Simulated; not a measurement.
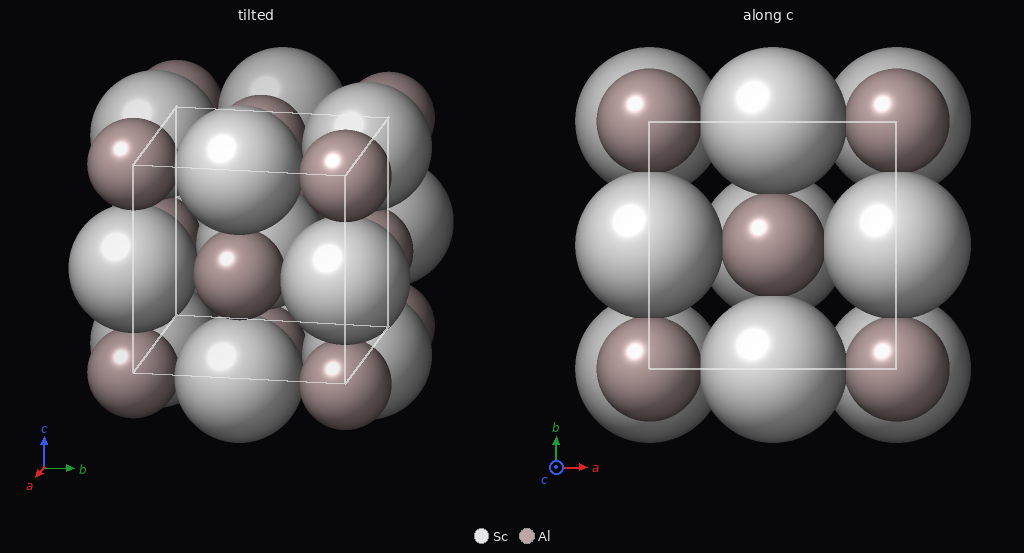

This space-filling model is shown slightly off an axis and along the c axis. The frame is the conventional unit cell; atoms at its boundary are shown with their periodic copies. Cell: a = 5.66 Å, b = 5.66 Å, c = 5.66 Å, α = 90.00°, β = 90.00°, γ = 90.00°.

The initial geometry was a structure type filled with these elements by a generator (whether the compound takes this form wasn't checked). Earlier steps of the study may have refined or changed the cell and positions. It was the input of a calculation with the program.

> Notes on the structure:

The formula is ScAl. Its lattice is face-centred cubic, its space group Fm-3m (No. 225). The prototype is rock salt (NaCl type). Content of the cell: 4 Sc, 4 Al (Z = 4). The neighbours of Sc are six Al in an octahedral arrangement at about 2.8 Å. Al is coordinated by six Sc in an octahedral arrangement at about 2.8 Å.

All computed values are from DFT PBE, scalar-relativistic, plane waves, PAW. Settings: a 420 eV plane-wave basis, k-points about 0.11 Å⁻¹ apart, Gaussian smearing of 0.1 eV, no spin polarisation.

> What does the calculation say: metal or gapped?

A metal: bands cross the Fermi level.

> Give the Bader charge of each element.

Sc +1.15 e; Al -1.15 e.

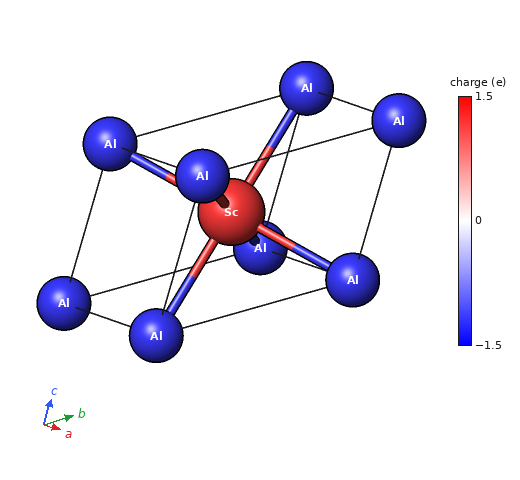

The atoms coloured by those charges. The run's cell of 2 atoms is drawn, so axes and origin can differ from the first picture.

> Are forces and stress small enough to call this relaxed?

Yes. All forces vanish to within 0.01 eV/Å. The pressure is 0.0 GPa, close to zero.

Timing: the PBE single point behind this (2 atoms in its input) took 36 s of wall time on one thread of Intel Xeon Platinum 8259CL (Skylake/Cascade Lake), with a peak memory of 0.46 GiB. Launch command: `dft run input.yaml --threads 1 --pin off --max-ram 2560MiB --backend cpu --events-out ev --progress --plain --runs-dir out`. The host was shared, and the program was a development build.
